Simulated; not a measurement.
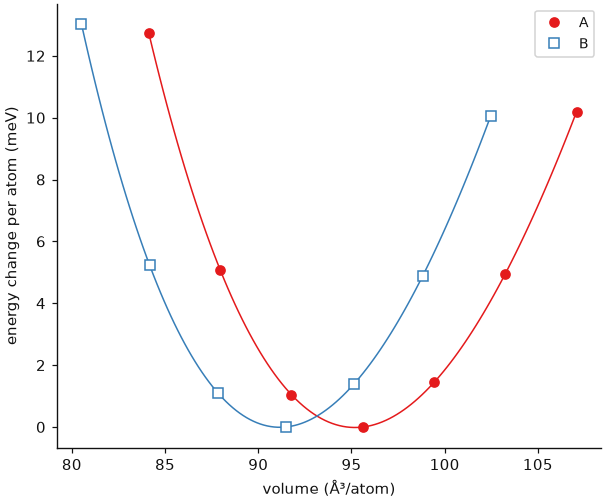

The figure compares two calculations of the energy against volume, each curve from its own zero. The first is for Rb, space group Fm-3m (No. 225).

The cell holds 1 atom.

Method: plane-wave DFT, scalar-relativistic PAW made under PBE with cores redone for the functional, no dispersion; the given relaxed cell is scaled uniformly, energy at zero smearing counts from the unscaled cell, pressure at the given Fermi-Dirac smearing is positive in compression. Level: PBE, no spin polarisation.

- wave cutoff: 420 eV
- smearing width: 0.1 eV
- k mesh: 9×9×9

In the second, the level changes from PBE to r2SCAN, each curve being scaled from that level's own relaxed cell. The second calculation uses wave cutoff 500 eV.

Question: Which of A and B is the second calculation, and what did the change do?

Answer: A. The equilibrium volume rises from 91.16 to 95.19 Å³/atom (+4.4 %) and the bulk modulus falls from 2.77 to 2.64 GPa (−4.7 %).

V0 and the bulk modulus come from third-order Birch–Murnaghan fits.

Wall-clock times: PBE equation of state (7 runs), 2.1 to 2.9 s each; r2SCAN equation of state (7 runs), 7.6 to 11 s each. They ran on one thread of Intel Xeon Platinum 8259CL (Skylake/Cascade Lake). The times give a sense of scale, and aren't a controlled comparison. The hosts were shared with other jobs. The program was a development build.
